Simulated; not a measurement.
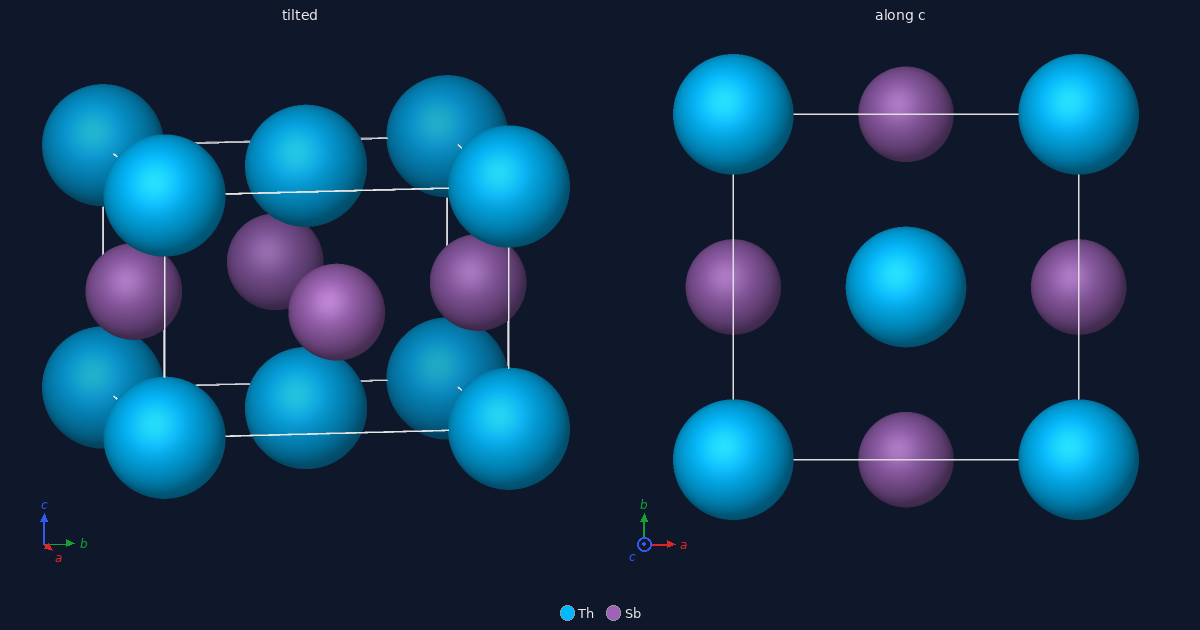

Spheres-only model, viewed slightly off an axis and along the c axis. One unit cell is framed, with atoms on its boundary repeated.

ThSb, a = 5.541 Å, b = 5.541 Å, c = 3.880 Å, α = 90.00°, β = 90.00°, γ = 90.00°. Strictly the space group is P4/mmm (No. 123, within 0.01 Å). It is a distorted form of a primitive cubic structure, space group Pm-3m (No. 221) within 0.25 Å: caesium chloride (CsCl, B2) type. Its origin is a structure type filled with these elements by a generator (whether the compound takes this form wasn't checked). Earlier steps of the study may have refined or changed the cell and positions. A calculation with the program used it as input.

This one geometry was computed with an electronic-structure code (DFT, plane waves, PAW) at five levels of theory: PBEsol, PBE, LDA, r2SCAN and PBE with spin-orbit coupling.

Q: Which level gives the highest pressure at this volume, and what does that say about its equilibrium volume?

A: Highest: PBE (-2.6 GPa), r2SCAN (-2.5 GPa) and PBE with spin-orbit coupling (-2.7 GPa), which points to the largest equilibrium volume. Lowest, with the smallest volume: LDA (-7.2 GPa). Levels within 0.5 GPa of each other can't be told apart.

Q: How does the band gap change with the level of theory?

A: All levels give a metal.

Q: Collect the results in a table.

A:
| level | cutoff (eV) | k-mesh of the run's cell | gap (eV) | pressure (GPa) |
| --- | --- | --- | --- | --- |
| PBEsol | 420 | 6×6×8 | metal | -5.7 |
| PBE | 420 | 6×6×8 | metal | -2.6 |
| LDA | 420 | 6×6×8 | metal | -7.2 |
| r2SCAN | 500 | 6×6×8 | metal | -2.5 |
| PBE with spin-orbit coupling | 420 | 6×6×8 | metal | -2.7 |

Gaps are taken on the k-mesh or band path of each run.

Wall-clock times with 4 atoms in the input: LDA single point, 8 s; PBEsol single point, 8.4 s; r2SCAN single point, 25 s; PBE single point, 38 s; PBE single point with spin-orbit coupling, 75 s. They ran on 2 threads of Arm Neoverse V1. Launch command: `dft run input.yaml --threads 2 --pin off --max-ram 3072MiB --backend cpu --events-out ev --progress --plain --runs-dir out`. This isn't a like-for-like benchmark. The hosts were shared, and the program was a development build.
